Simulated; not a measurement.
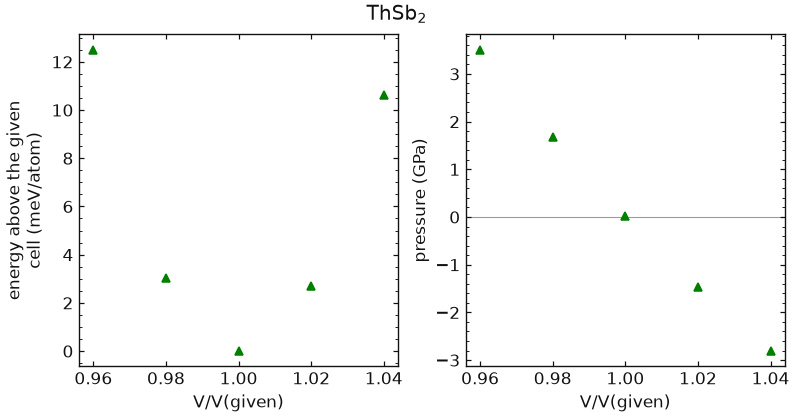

The figure shows the energy above the given cell and pressure against V/V(given) for ThSb₂, space group P4/nmm (No. 129) (cell built by us, not taken from a database).

Cell as given: a = 4.388 Å, b = 4.388 Å, c = 9.184 Å, α = 90.00°, β = 90.00°, γ = 90.00°; 6 atoms.

Computed with an electronic-structure code: plane-wave density functional theory, PAW datasets, Gaussian smearing 0.05 eV: equation of state, the given zero-pressure cell scaled in volume with shape and atoms relaxed (as far as symmetry leaves them free). Level: r2SCAN with D3(BJ)-ATM, no spin polarisation. The state reached is without moments.

- exact exchange fraction: 0
- fraction rule: fixed
- exchange screening: 0 1/Å
- wave cutoff: 500 eV
- k mesh: 6×6×4

V(given) is 29.48 Å³/atom.

Tabulate the plotted points.

```csv
V/V(given),energy above the given cell (meV/atom),pressure (GPa)
0.96,12.51,3.51
0.98,3.05,1.68
1.00,0.00,0.02
1.02,2.71,-1.47
1.04,10.63,-2.81
```

Keep in mind: no spin-orbit coupling, which matters for these elements.

Timing: 5 of the runs behind this (inputs of 6 atoms) took 16 to 19 s of wall time each (median 18 s), on 8 threads of Arm Neoverse V2. Launch command: `dft run input.yaml --threads 8 --pin off --max-ram 12288MiB --backend cpu --events-out ev --progress --plain --runs-dir out`. The hosts were shared with other jobs. The program was a development build.
